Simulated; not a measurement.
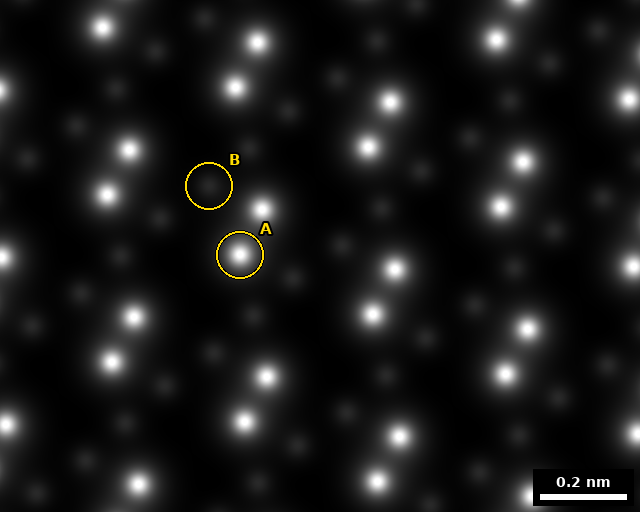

Projected-potential map of Ac2O3 (P-3m1, No. 164) along [101]. Computed as the sum of neutral-atom potentials (tabulated electron scattering factors, B = 0.5 Å²) projected along the beam and smoothed by 0.25 Å; brighter is more positive. Structure: coordinates from a relaxation at fixed volume with DFT PBEsol, scalar-relativistic, plane waves, PAW.

```yaml
crystal:
  lattice:
    - [4.06466, 0.00000, 0.00000]
    - [-2.03233, 3.52010, 0.00000]
    - [0.00000, 0.00000, 6.22567]
  atoms:
    - { symbol: Ac, position: [0.33333, 0.66667, 0.24430] }
    - { symbol: Ac, position: [0.66667, 0.33333, 0.75570] }
    - { symbol: O, position: [0.00000, 0.00000, 0.00000] }
    - { symbol: O, position: [0.33333, 0.66667, 0.64464] }
    - { symbol: O, position: [0.66667, 0.33333, 0.35536] }
```

Which atoms make up the marked columns?

Answer. A: Ac (1 Ac per 7.44 Å along the beam; the brightest kind). B: O (1 O per 7.44 Å along the beam; about 15 % of the brightest peak). Brightness is counted from the darkest point of the image.

Time and hardware: a run of the PBEsol fixed-volume relaxation behind this (5 atoms in its input) needed 6 s (wall time) on 4 threads of Arm Neoverse V2, with a peak memory of 0.71 GiB. The host was shared, so the time is rough. The program was a development build.
